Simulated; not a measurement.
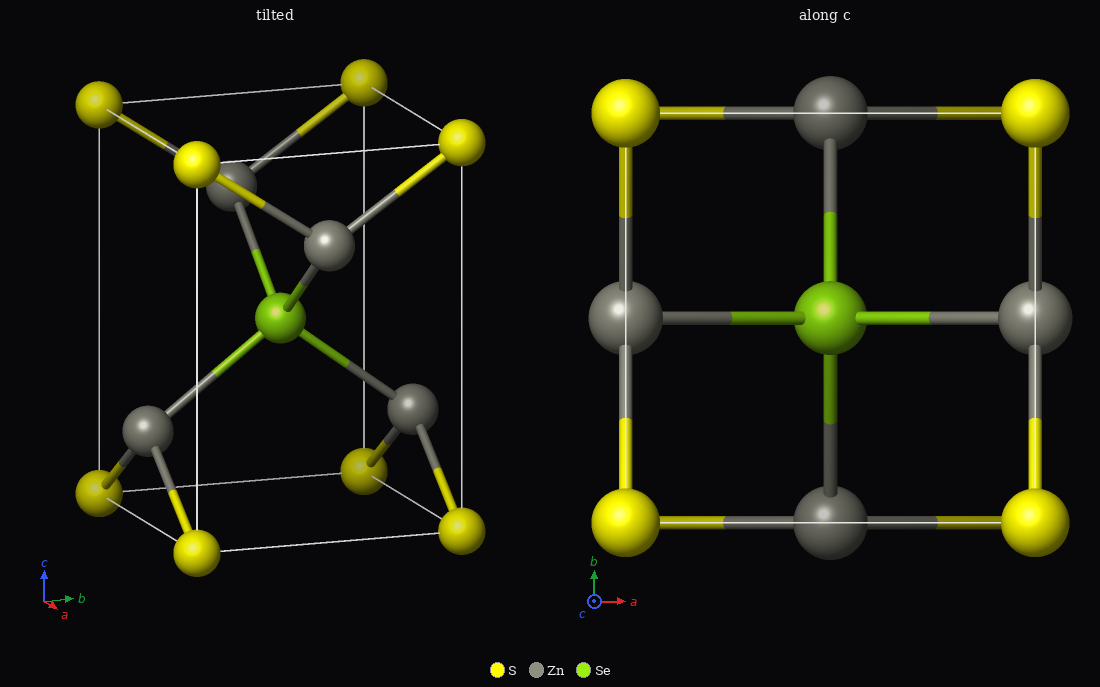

A ball-and-stick rendering, viewed slightly off an axis and along the c axis. Lines trace the edges of the conventional unit cell.

Zn₂SeS, space group P-4m2 (No. 115), a = 3.91 Å, b = 3.91 Å, c = 5.52 Å, α = 90.00°, β = 90.00°, γ = 90.00°.

Setup: DFT, PBE, plane waves, PAW; wavefunction cutoff 420 eV, a 6×6×6 grid in reciprocal space, Fermi-Dirac smearing of 0.02 eV, no spin polarisation.

Question: Does it come out as a metal, or with a gap?

Answer: A semiconductor at this level, with a gap of 1.62 eV, direct.

Question: Would the cell expand or shrink if it could?

Answer: The computed pressure is 2.2 GPa (compressed: it would expand).

The structure comes from a structure type filled with these elements by a generator (whether the compound takes this form wasn't checked). Earlier steps of the study may have refined or changed the cell and positions. It went into a calculation with the program.

The PBE band structure behind this (4 atoms in its input) took 12 s on 2 threads of Arm Neoverse V1. The command was `dft run input.yaml --threads 2 --pin off --max-ram 2211MiB --backend cpu --events-out ev --progress --plain --runs-dir out`. The host was shared, and the program was a development build.
